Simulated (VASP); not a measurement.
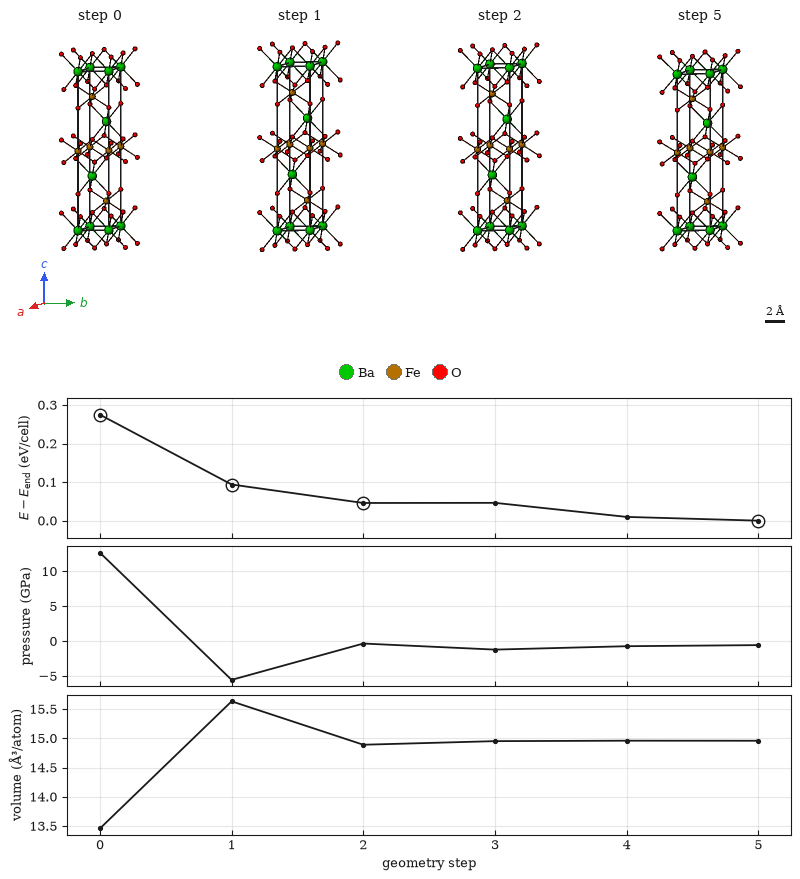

Frames of a relaxation of a crystal of BaFeO$_{2}$ (a generated structure, set up in R-3m), marked on the history of the run. A ball-and-stick model of the conventional cell (3 times the calculation's cell), seen slightly off an axis. Lengths and directions refer to the drawn axes.

The run lets cell and atoms move.

All numbers below come from Kohn-Sham DFT of a periodic cell, PBE, VASP PAW PBE potentials, recommended (VASP 6.6.1).

Input
```
SYSTEM = BaFeO2
ALGO = Fast
EDIFF = 1E-4
EDIFFG = -0.08
ENCUT = 520
GGA = PE
IBRION = 2
ISIF = 3
ISMEAR = 0
ISPIN = 2
LASPH = .TRUE.
LCHARG = .FALSE.
LMAXMIX = 4
LORBIT = 11
LREAL = .FALSE.
LWAVE = .FALSE.
MAGMOM = 0 3 0 0
NELM = 60
NSW = 24
PREC = Normal
SIGMA = 0.15
```

Command:
```bash
cat potpaw_PBE.64/Ba_sv/POTCAR potpaw_PBE.64/Fe/POTCAR potpaw_PBE.64/O/POTCAR > POTCAR
mpirun -np 1 vasp_std > vasp.out
```

### What happens along the run?

After 5 geometry steps the energy has fallen by 0.275 eV per cell of the calculation. The largest force component goes from 0.42 to 0.043 eV/Å. The pressure goes from 12.66 to −0.57 GPa. The largest moves relative to the cell, 0.016 Å, are those of O atoms. Fe and Ba stay in place. The drawn cell changes as follows: a = b 3.305 → 3.512 Å (+6.2 %), c 17.069 → 16.806 Å (−1.5 %); the volume changes by +11.1 %. Near-neighbour distances that change, for instance: Ba–Ba 3.305 → 3.512 Å, Fe–O 2.190 → 2.280 Å, Ba–O 2.603 → 2.684 Å, Ba–Fe 3.426 → 3.458 Å. Among the angles between lasting bonds that change: Ba–O–Fe 90.8° → 87.9°, Ba–O–Ba 78.8° → 81.7°, O–Ba–O 101.2° → 98.3°. The space group stays R-3m (No. 166). The volume changes by over a tenth within one run on a fixed set of plane waves, so the end point should be relaxed again from the new cell. It ran on 1 thread of Intel(R) Xeon(R) 6975P-C (Granite Rapids) (shared host). From step 0 to 1: O atoms move most (0.02 Å), volume +16.2 %, energy −0.181 eV per cell of the calculation. From step 1 to 2: volume −4.7 %, energy −47.9 meV per cell of the calculation. From step 2 to 5: volume +0.5 %, energy −45.8 meV per cell of the calculation.

Limits of the set-up: only the magnetic order of this start and cell was tried (total moment 4.0 μB per cell).

The PBE cell relaxation behind this (4 atoms in its input) took 2.1 min of wall time on one MPI rank of Intel Xeon 6975P-C (Granite Rapids). The machine was shared with other jobs, which can slow a run.
